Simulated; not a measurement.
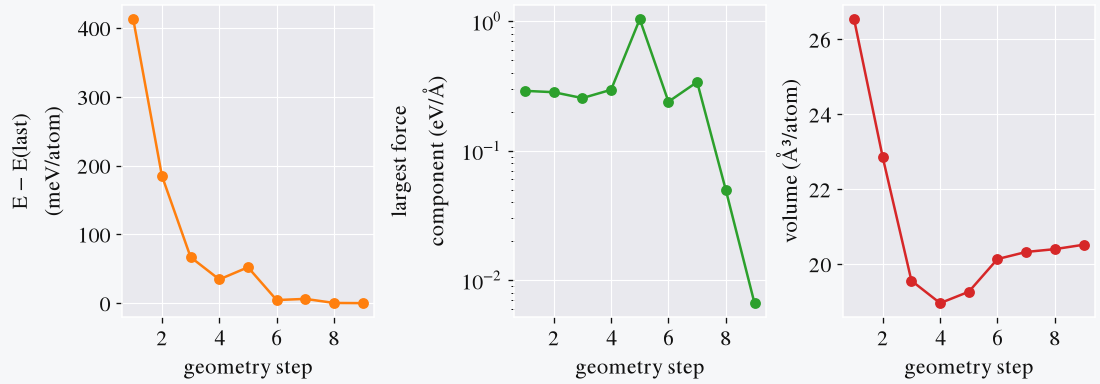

History of a geometry optimisation. The run: Ge (R-3m, 3 atoms in the cell), by DFT r2SCAN, scalar-relativistic, plane waves, PAW; cutoff 500 eV, 6×6×6 k-mesh, Gaussian smearing of 0.1 eV. Atoms and cell relax. A closing SCF on a freshly chosen basis isn't drawn.

The optimisation met its thresholds at geometry 9, counting the start as the first. The energy fell by about 410 meV/atom from the first step to the last. Steps 5 and 7 went uphill and were rejected by the line search. The largest force component goes from about 0.29 eV/Å at the start to 7 × 10⁻³ eV/Å at the end, with a peak of 1 eV/Å at step 5. The volume shrinks from 26.5 to 20.5 Å³ per atom (−23 %), overshooting to 19.0 at step 4.

Cost: the r2SCAN cell relaxation behind this (3 atoms in its input) took 27 s (wall time) on 4 threads (processor not recorded). The program was a development build.
